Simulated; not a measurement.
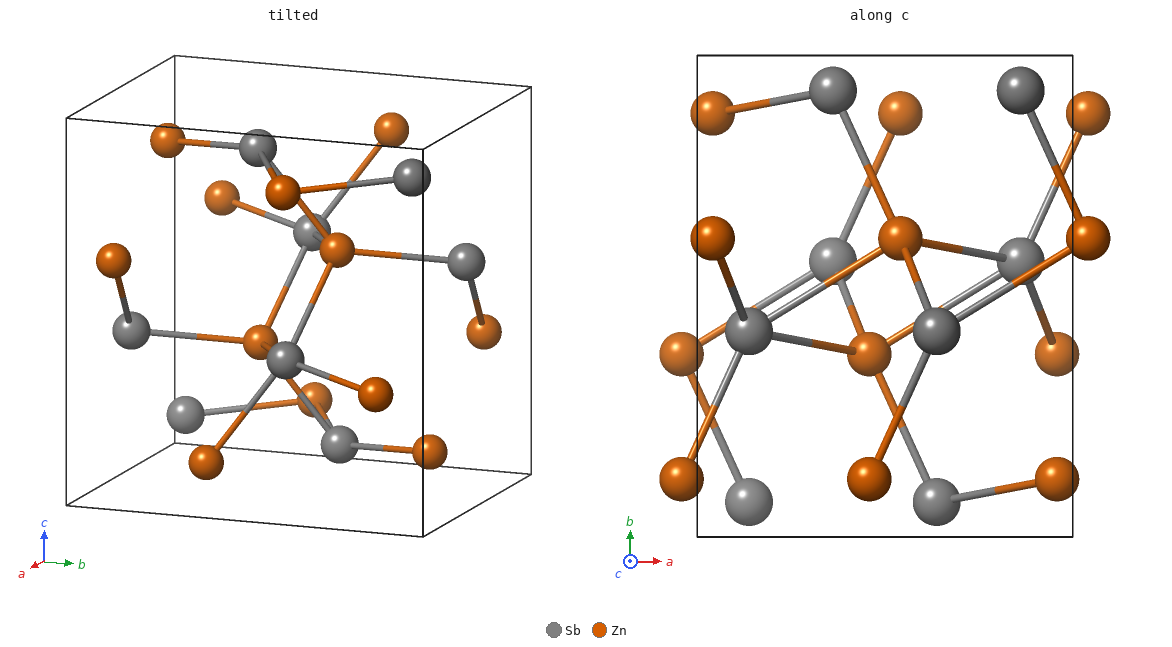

Drawn in the ball-and-stick manner and seen slightly off an axis and along the c axis. The outline marks the conventional unit cell. Cell: a = 5.99 Å, b = 7.68 Å, c = 7.98 Å, α = 90.00°, β = 90.00°, γ = 90.00°.

The geometry is that of a generated cell, made by putting these elements into a known structure type (the compound may or may not exist in this form), without relaxation. It went into a calculation with the program.

### Caption:

It has the composition ZnSb. Space group: Pbca (No. 61). Lattice: primitive orthorhombic. The cell comprises 8 formula units: 8 Zn, 8 Sb. The Sb atoms are each bonded to four Zn and one Sb (about 2.6 to 2.8 Å to Zn, 2.6 Å to Sb). Each Zn atom is coordinated by four Sb at about 2.6 to 2.8 Å. The bonds build a three-dimensional framework.

Level of theory and settings: unnamed code, DFT, PAW plane waves, r2SCAN, plane-wave cutoff 500 eV, 5×4×4 k-points, cold smearing of 0.019 eV, no spin polarisation.

### Predict the gap.

A semiconductor at this level, with a gap of 0.57 eV on the k-mesh.

### List the Bader charges.

Zn +0.34 e; Sb -0.34 e.

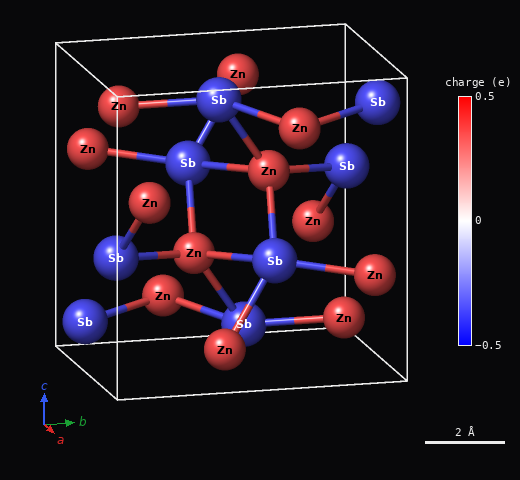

The atoms coloured by those charges. The run's cell of 16 atoms is drawn.

### Is the structure in equilibrium?

No. The largest force is 2.38 eV/Å, on Sb. The pressure is 6.5 GPa, so the cell would expand.

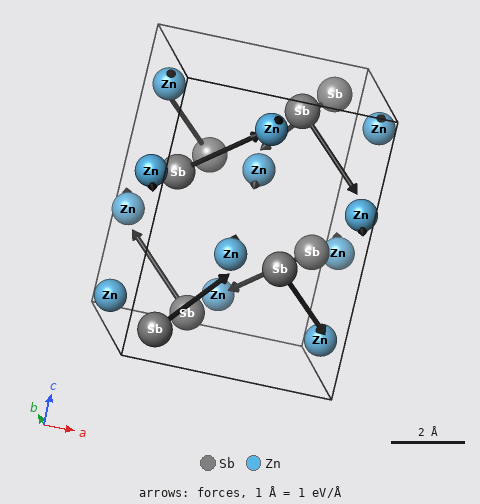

The forces as arrows. The run's cell of 16 atoms is drawn.

Cost: the run behind this (16 atoms in its input) needed 5.3 min of wall time on one thread (processor not recorded). The program was a development build.
